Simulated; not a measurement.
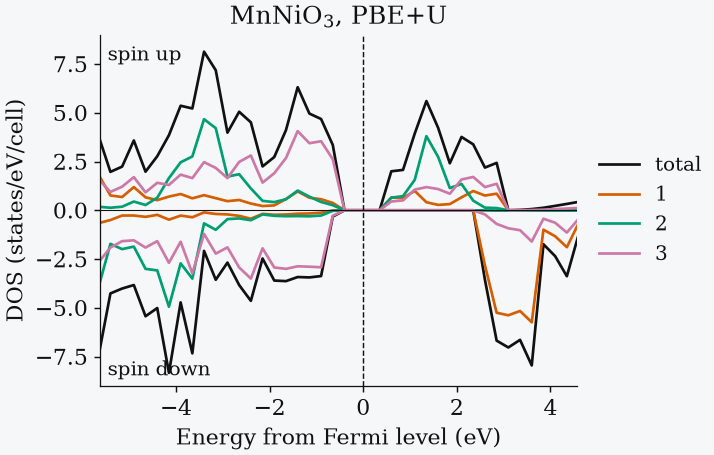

Density of states. Energies are counted from the Fermi level. The partial curves are projected on Löwdin-orthogonalised atomic shells. Spin-down states are drawn negative.

Calculation on MnNiO$_{3}$, space group R-3, 10 atoms in the cell, a structure borrowed from another compound; a = 5.04 Å, b = 5.04 Å, c = 5.45 Å, α = 62.44°, β = 117.56°, γ = 120.00°.

Method: DFT with PBE, PAW plane waves, Ueff = 5.66 eV on Mn d; Ueff = 3.95 eV on Ni d, spin-polarised, 4×4×4 k mesh, Fermi-Dirac smearing of 0.1 eV.

### Assign each number in the legend. The candidates: Mn 3d, Ni 3d, O 2p.

1 is Mn 3d; 2 is Ni 3d; 3 is O 2p.

### Metal or insulator, going by the density of states?

There is a gap; over the k points computed it is 1.12 eV.

Gaps of Fe, Co and Ni magnets come out somewhat low on these PAW datasets. The run kept no symmetry, so the electronic state (orbital or magnetic order) can be less symmetric than the lattice. The structure was built from a prototype or by substitution, so it need not be a known phase. The atoms aren't at rest in this cell (largest force 5.6 eV/Å), so the relaxed material can differ. The cell is at 16 GPa in this functional.

Cost: the run behind this (10 atoms in its input) took 2 min (wall time) on 2 threads (processor not recorded). The program was a development build.
